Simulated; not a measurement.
# Calculations on Ba16H

## 1. Relaxation

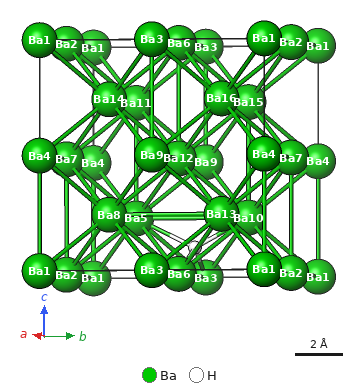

A defect cell of composition Ba$_{16}$H, before the relaxation. A ball-and-stick model of the cell of the calculation, seen from a free direction.

It is an interstitial H in bcc Ba. The run was meant to prepare an end point of a later path (interstitial hop) calculation, from a guessed geometry.

Computed with DFT PBE, scalar-relativistic, plane waves, PAW.

Input file:
```yaml
crystal:
  lattice:
    - [10.04, 0.0, 0.0]
    - [0.0, 10.04, 0.0]
    - [0.0, 0.0, 10.04]
  atoms:
    - { symbol: Ba, position: [0.0, 0.0, 0.0] }
    - { symbol: Ba, position: [0.5, 0.0, 0.0] }
    - { symbol: Ba, position: [0.0, 0.5, 0.0] }
    - { symbol: Ba, position: [0.0, 0.0, 0.5] }
    - { symbol: Ba, position: [0.25, 0.25, 0.25] }
    - { symbol: Ba, position: [0.5, 0.5, 0.0] }
    - { symbol: Ba, position: [0.5, 0.0, 0.5] }
    - { symbol: Ba, position: [0.75, 0.25, 0.25] }
    - { symbol: Ba, position: [0.0, 0.5, 0.5] }
    - { symbol: Ba, position: [0.25, 0.75, 0.25] }
    - { symbol: Ba, position: [0.25, 0.25, 0.75] }
    - { symbol: Ba, position: [0.5, 0.5, 0.5] }
    - { symbol: Ba, position: [0.75, 0.75, 0.25] }
    - { symbol: Ba, position: [0.75, 0.25, 0.75] }
    - { symbol: Ba, position: [0.25, 0.75, 0.75] }
    - { symbol: Ba, position: [0.75, 0.75, 0.75] }
    - { symbol: H, position: [0.2489202, 0.511364, 0.1218557] }
basis:
  ecutwfc: 420.0
kpoints:
  mp_grid: { grid: [2, 2, 2] }
hamiltonian:
  xc: pbe
scf:
  occupations: { method: gaussian, width: 0.1 }
  lower_state_search: "off"
relax:
  f_tol: 0.03
  max_steps: 60
  adjacent_minimum: "off"
```

Command:
```bash
dft run input.yaml --threads 4 --pin off --max-ram 10240MiB --backend cpu --events-out ev --progress --plain --runs-dir out
```

Predict the outcome.

Ba5 moves most: 0.20 Å along +b. By element the largest moves are Ba 0.20 Å, H 0.11 Å. The cell doesn't change. Among the contacts that change: Ba3–Ba6 5.020 → 4.633 Å, Ba5–H17 2.923 → 2.636 Å, Ba3–Ba10 4.347 → 4.132 Å, Ba6–H17 2.804 → 2.636 Å. Among the angles between lasting bonds that change: Ba3–H17–Ba6 127.8° → 123.0°, Ba3–H17–Ba5 99.2° → 103.2°, Ba5–H17–Ba10 125.6° → 122.8°. Over 3 geometry steps the energy falls by 0.159 eV per cell of the calculation. The largest force component goes from 0.36 to 0.0039 eV/Å.

Final geometry:

```
Ba H
1.0
    10.04000    0.00000    0.00000
     0.00000   10.04000    0.00000
     0.00000    0.00000   10.04000
Ba H
16 1
Direct
  0.00679 0.00066 0.00374
  0.49309 0.00066 0.00374
  0.01923 0.50070 0.99922
  0.99403 0.00065 0.49319
  0.24993 0.27027 0.25024
  0.48064 0.50070 0.99923
  0.50584 0.00065 0.49319
  0.74994 0.25749 0.24601
  0.99277 0.50065 0.51128
  0.24993 0.73114 0.25028
  0.24994 0.24351 0.73852
  0.50710 0.50065 0.51127
  0.74994 0.74378 0.24603
  0.74994 0.24458 0.75647
  0.24994 0.75781 0.73849
  0.74994 0.75671 0.75649
  0.24993 0.50074 0.12449
```

The end point in the same view:

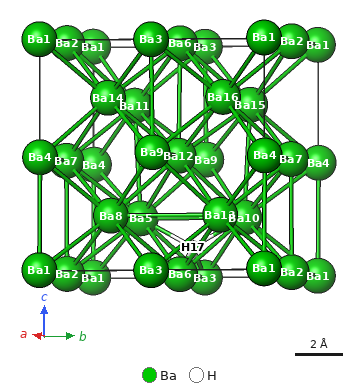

## 2. Relaxation

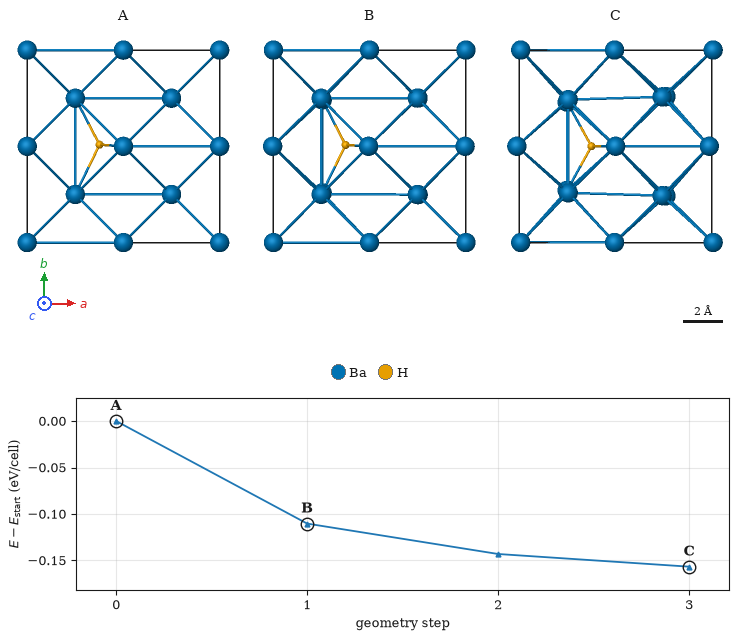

Frames of a relaxation of a defect cell of composition Ba16H, marked on the history of the run. The picture is a ball-and-stick view of the cell of the calculation, seen along the c axis.

It is an interstitial H in bcc Ba. The run was meant to prepare an end point of a later path (interstitial hop) calculation, from a guessed geometry.

Theory: DFT PBE, scalar-relativistic, plane waves, PAW. Settings: plane-wave cutoff 420 eV; k-point mesh 2 × 2 × 2; occupations gaussian; smearing width 0.1 eV; no spin polarisation; atoms relaxed in a fixed cell; force threshold 0.03 eV/Å; at most 60 steps.

**Describe the path.**

A Ba atom moves most: 0.21 Å along +b. Largest moves by element: Ba 0.21 Å, H 0.08 Å. The cell doesn't change. Among the contacts that change: Ba–Ba 5.020 → 4.604 Å, Ba–H 2.889 → 2.628 Å, Ba–Ba 4.347 → 4.125 Å, Ba–H 2.824 → 2.627 Å. Bond angles that change, for instance: Ba–H–Ba 99.1° → 103.4°, Ba–H–Ba 126.6° → 122.3°, Ba–H–Ba 100.0° → 103.4°. The energy falls by 0.157 eV per cell of the calculation in 3 geometry steps. Largest force component: 0.36 eV/Å at the start, 0.017 eV/Å at the end. The run took 25 s on 4 threads of Intel(R) Xeon(R) 6975P-C (Granite Rapids), with other jobs on the host, peak memory 2.7 GiB. From step 0 to 1: Ba atoms move most (0.10 Å), energy −0.110 eV per cell of the calculation. From step 1 to 3: Ba atoms move most (0.14 Å), energy −46.4 meV per cell of the calculation.

## 3. Path

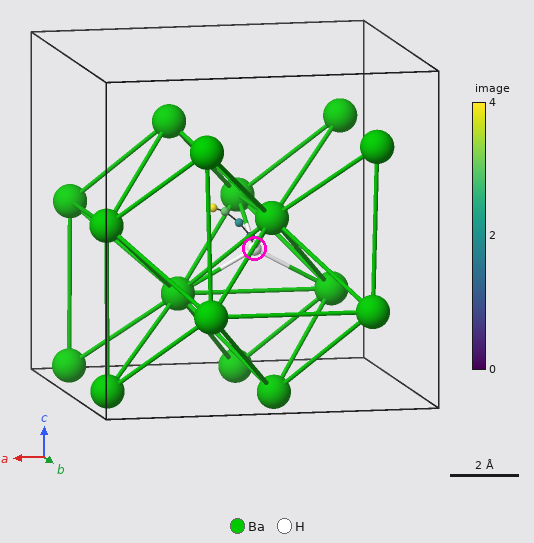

NEB run on Ba with an interstitial H (17 atoms in the cell). Images are numbered from 0 (start) to 4 (end). The start is drawn whole; smaller spheres mark the moving atoms (H) in the later images, joined by lines and coloured by the number of the image. The picture is a ball-and-stick view of the simulation cell (origin moved), seen from a free direction. The moving atom is ringed, with any periodic copies. Bonds to atoms that aren't drawn are left out.

The calculation used DFT PBE, scalar-relativistic, plane waves, PAW. Run with plane-wave cutoff 420 eV; k-point mesh 2 × 2 × 2; Gaussian smearing 0.1 eV; 3 movable images; climbing image; force threshold 0.05 eV/Å; iteration limit 80; optimiser L-BFGS; starting path by image-dependent pair potential.

**Describe the path and its energy.**

The H atom travels furthest, 1.78 Å from end to end, along [1 0 1], on a path that bends up to 0.23 Å away from the straight line. At the highest image its nearest neighbour (Ba) is 2.60 Å away, against 2.64 Å at the start, and the surrounding atoms stand up to 0.20 Å off the mean of their end positions. The barrier is about 0.131 eV in both directions, with image 2 at the top; the ends have the same energy. The band is converged.
